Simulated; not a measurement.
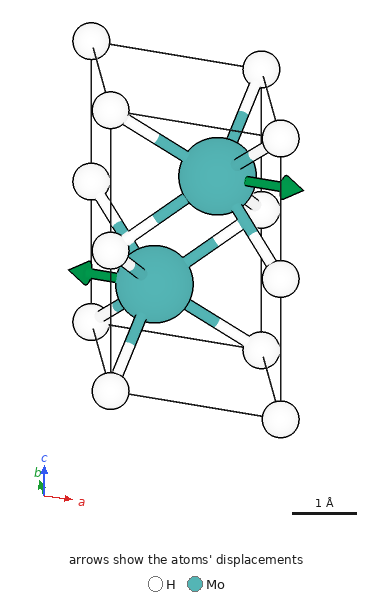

The lowest optical mode of a crystal of MoH (a generated structure), space group P6₃/mmc (No. 194), at the zone centre. The green arrows give the relative displacements of the atoms. The picture is a ball-and-stick view of the cell of the calculation, seen from a free direction.

The calculation used DFT PBE, scalar-relativistic, plane waves, PAW.

Input file:
```yaml
crystal:
  lattice:
    - [2.9273363703, 0.0, 0.0]
    - [-1.4636681851, 2.5351476621, 0.0]
    - [0.0, 0.0, 4.7587531231]
  atoms:
    - { symbol: H, position: [0.0, 0.0, 0.5] }
    - { symbol: H, position: [0.0, 0.0, 0.0] }
    - { symbol: Mo, position: [0.6666666667, 0.3333333333, 0.75] }
    - { symbol: Mo, position: [0.3333333333, 0.6666666667, 0.25] }
basis:
  ecutwfc: 420
kpoints:
  mp_grid: { grid: [18, 18, 10] }
hamiltonian:
  xc: pbe
scf:
  occupations: { method: fermi_dirac, width: 0.15 }
output:
  eigenvalues: true
phonons:
  method: dfpt
  eigenvectors: true
  qmesh: [3, 3, 2]
  temperatures: { t_max: 1000, t_step: 100 }
  qpath:
    path:
      - [[0.0, 0.0, 0.0], [0.5, 0.0, 0.0], [0.33333333, 0.33333333, 0.0], [0.0, 0.0, 0.0], [0.0, 0.0, 0.5], [0.5, 0.0, 0.5], [0.33333333, 0.33333333, 0.5], [0.0, 0.0, 0.5]]
      - [[0.5, 0.0, 0.5], [0.5, 0.0, 0.0]]
      - [[0.33333333, 0.33333333, 0.5], [0.33333333, 0.33333333, 0.0]]
    npoints: 8
```

Command:
```bash
dft run input.yaml --threads 1 --pin off --max-ram 2560MiB --backend cpu --events-out ev --progress --plain --runs-dir out
```

The frequencies depend somewhat on the k-mesh and the smearing.

Question: Is this crystal at a minimum with respect to the drawn distortion?

Answer: Yes: this softest mode has a real frequency, and so have all others here. That speaks for this wave vector alone: the rest of the zone isn't judged here. This is the E₂g mode (doubly degenerate; one member of the set is drawn) at 20.9 meV, the lowest optical level, Raman-active by symmetry. The H atoms stay at rest; atoms of one kind move against one another, with no net shift of their sublattice.
